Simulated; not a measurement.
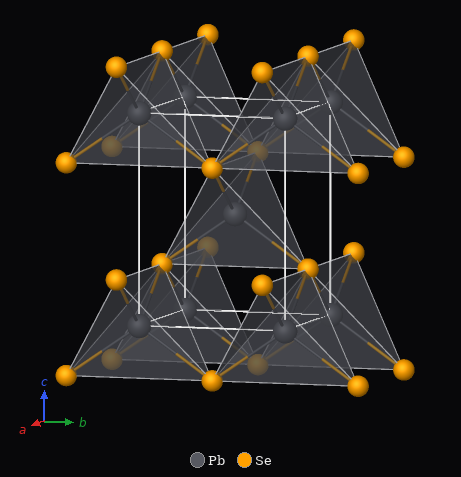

Polyhedral drawing of the structure, looking slightly off an axis. The wireframe shows the conventional unit cell. A few atoms beyond the faces are included.

PbSe, space group Imm2 (No. 44), a = 4.784 Å, b = 4.899 Å, c = 6.846 Å, α = 90.00°, β = 90.00°, γ = 90.00°. It derives from a structure type filled with these elements by a generator (whether the compound takes this form wasn't checked). The cell was then strained or its atoms displaced on purpose. A calculation with the program used it as input.

This one geometry was computed with an electronic-structure code (DFT, plane waves, PAW) at three levels of theory: PBE, r2SCAN and HSE06. It was relaxed with r2SCAN and then strained.

How does the band gap change with the level of theory?

Answer. PBE: a gap of 0.61 eV, indirect; r2SCAN: a gap of 0.79 eV, indirect; HSE06: a gap of 1.06 eV, indirect.

Collect the results in a table.

Answer.
| level | cutoff (eV) | k-mesh of the run's cell | gap (eV) | pressure (GPa) |
| --- | --- | --- | --- | --- |
| PBE | 420 | 6×6×6 | 0.61 | 0.7 |
| r2SCAN | 500 | 6×6×6 | 0.79 | 0.0 |
| HSE06 | 420 | 4×4×4 | 1.06 | 0.1 |

Gaps are taken on the k-mesh, the band path or extra points of each run.

Wall times with 2 atoms in the input: PBE single point, 2.9 s; r2SCAN single point, 6.1 s; HSE06 single point, 39 s. They ran on 4 threads of Arm Neoverse V1. Launch command: `dft run input.yaml --threads 4 --pin off --max-ram 3686MiB --backend cpu --events-out ev --progress --plain --runs-dir out`. Each time covers all that its run computed. The hosts were shared, and the program was a development build.
